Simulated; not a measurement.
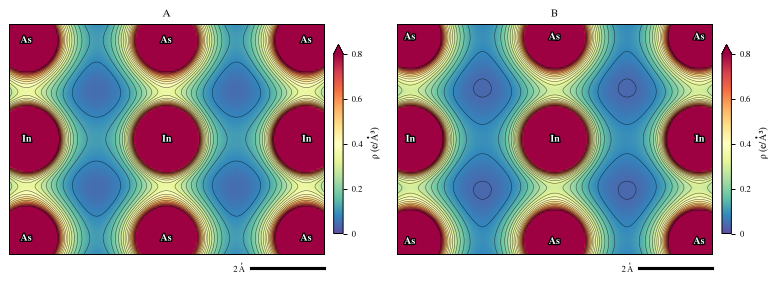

InAs. The valence charge density (pseudo) of two cells that differ in size, on the (101̄) plane of each (indices in the axes of the calculation cell), at one length scale and on one colour scale: B has 21.6 Å³ an atom and A 19.6.

Method: DFT HSE06, scalar-relativistic, plane waves, PAW.

Core electrons are frozen (PAW), and the valence fields are smoothed inside the atomic spheres.

The larger cell:

```yaml
crystal:
  lattice:
    - [0.00000, 2.78682, 2.78682]
    - [2.78682, 0.00000, 2.78682]
    - [2.78682, 2.78682, 0.00000]
  atoms:
    - { symbol: In, position: [0.00000, 0.00000, 0.00000] }
    - { symbol: As, position: [0.50000, 0.50000, 0.50000] }
```

The smaller cell: a = 3.814 Å, b = 3.814 Å, c = 3.814 Å, α = 60.00°, β = 60.00°, γ = 60.00°.

### What does the compression do to the bonding and the properties?

From the larger cell to the smaller, the shortest In–As contact goes from 2.79 to 2.70 Å, and the density at its midpoint from 0.3 to 0.35 e/Å³; the pressure goes from 4.3 to 16 GPa.

Cost: two timed runs behind this (HSE06 single point; inputs of 2 atoms) needed 50 s of wall time each, on 8 threads of Intel Xeon 6975P-C (Granite Rapids). The hosts were shared with other jobs. The program was a development build.
